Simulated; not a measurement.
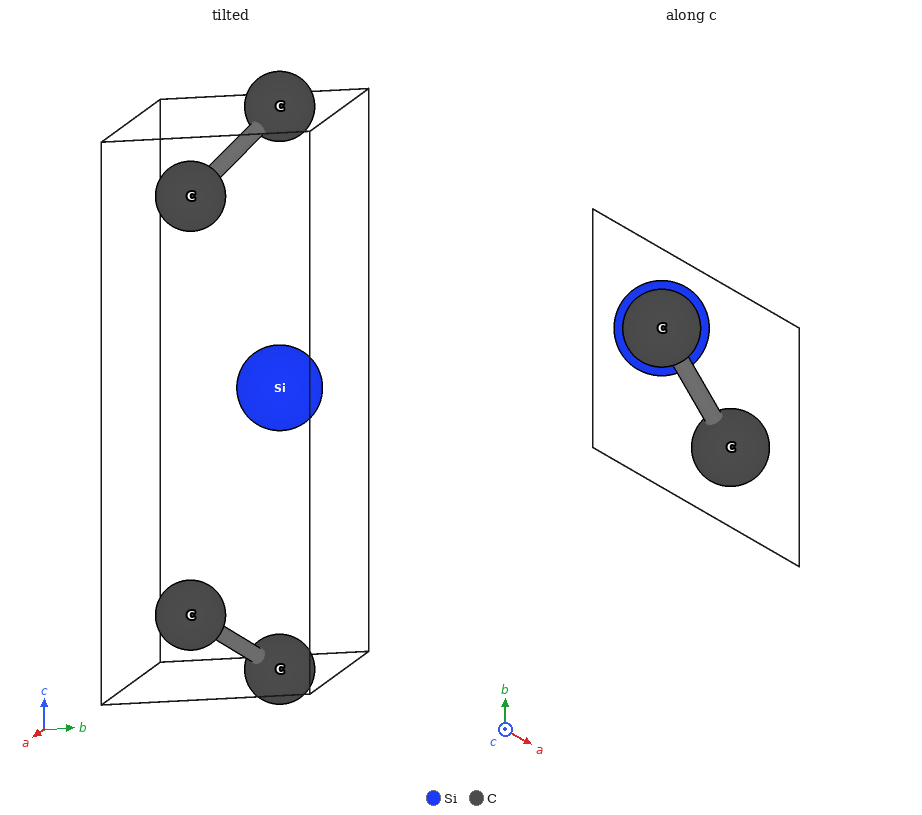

This ball-and-stick model is shown slightly off an axis and along the c axis. The frame is the conventional unit cell; atoms at its boundary are shown with their periodic copies. Cell: a = 2.51 Å, b = 2.51 Å, c = 6.72 Å, α = 90.00°, β = 90.00°, γ = 120.00°.

It goes back to a structure type filled with these elements by a generator (whether the compound takes this form wasn't checked). Earlier steps of the study may have refined or changed the cell and positions. It was run through an electronic-structure code as a DFT input.

> State composition, symmetry and coordination.

Chemical formula SiC$_{3}$. Space group P-6m2 (No. 187), lattice primitive hexagonal. Cell content: 1 Si, 3 C, that is 1 formula unit. Taking every contact within bonding distance, one finds Si 6 and C 4 to 6 (mean 4.7).

Method used: unnamed code, DFT PBE, scalar-relativistic, plane waves, PAW. It ran with a kinetic-energy cutoff of 420 eV, k-points on a 24×24×8 grid, Gaussian smearing of 0.1 eV, no spin polarisation.

> Does it come out as a metal, or with a gap?

No gap: in this calculation bands cross the Fermi level.

> What charge does Bader's analysis assign to each element?

Si +0.29 e; C -0.13 to -0.04 e.

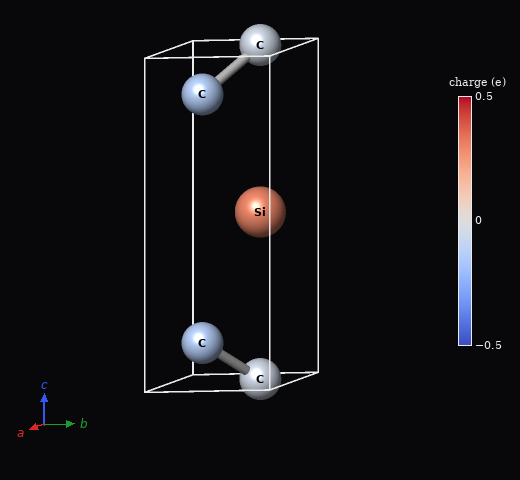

The atoms coloured by those charges. The run's cell of 4 atoms is drawn.

> Is this the optimised geometry for these settings?

Yes. All forces vanish to within 0.01 eV/Å. The pressure is 0.0 GPa, close to zero.

Run time: the PBE single point behind this (4 atoms in its input) took 77 s of wall time on one thread of Intel Xeon at 2.7 GHz, with a peak memory of 0.5 GiB. Command: `dft run input.yaml --threads 1 --pin off --max-ram 2560MiB --backend cpu --events-out ev --progress --plain --runs-dir out`. The host was shared, so the time is rough. The program was a development build.
